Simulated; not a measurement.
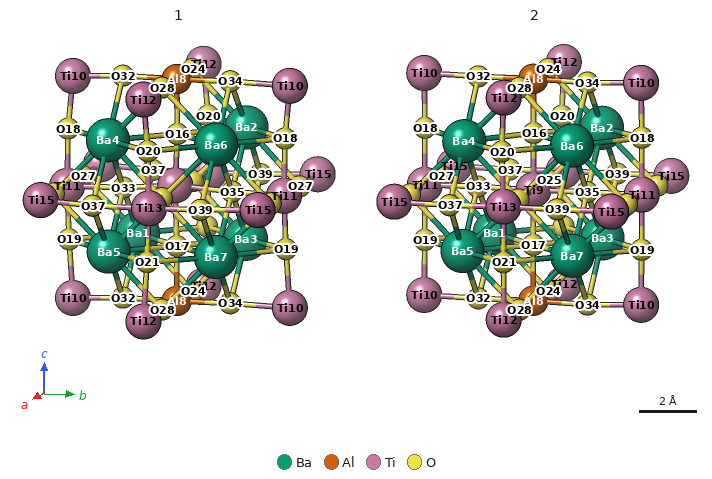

Two geometries of a defect cell of composition Ba₇AlTi₇O₂₄ (cell charge −1), drawn at one scale. One is the start of a relaxation, the other its converged end. A ball-and-stick model of the atoms within 5.8 Å of the atom that moves most (axes of the cell of the calculation (origin shifted)), seen slightly off an axis.

Computed with an electronic-structure code, DFT, PBEsol, PAW, plane waves. Settings: plane-wave cutoff 420 eV; k-point mesh 1 × 1 × 1; mesh shifted by (0.25, 0.25, 0.25); no spin polarisation; atoms relaxed in a fixed cell; force threshold 0.03 eV/Å; at most 80 steps.

> Which geometry has the lower energy?

Structure 1 is the relaxed one. The atom that moves furthest is a Ti atom (0.22 Å roughly along [−1 −1 1]). By element the largest moves are Ti 0.22 Å, O 0.09 Å, Ba 0.08 Å, Al 0.03 Å. The cell doesn't change. Some distances before and after: Ba–Ti 3.384 → 3.611 Å, Ba–Ti 3.447 → 3.662 Å, O–Ti 1.965 → 2.160 Å, Ba–Ti 3.424 → 3.611 Å. Among the angles between lasting bonds that change: O–Ti–O 179.8° → 170.0°, O–Ti–O 88.8° → 97.6°, O–Ti–O 178.7° → 170.0°. After 5 geometry steps the energy has fallen by 0.819 eV per cell of the calculation. Largest force component: 1.4 eV/Å at the start, 0.0051 eV/Å at the end. Cost: 11 s on 1 × NVIDIA GB300 Max-Q with 8 threads of Arm Neoverse-V2, peak memory 1.9 GiB.

Limits of the set-up: the periodic images lie only 7.9 Å apart, so the values are limited by the cell's size; the cell is charged, on a uniform background, and energies carry no finite-size correction.
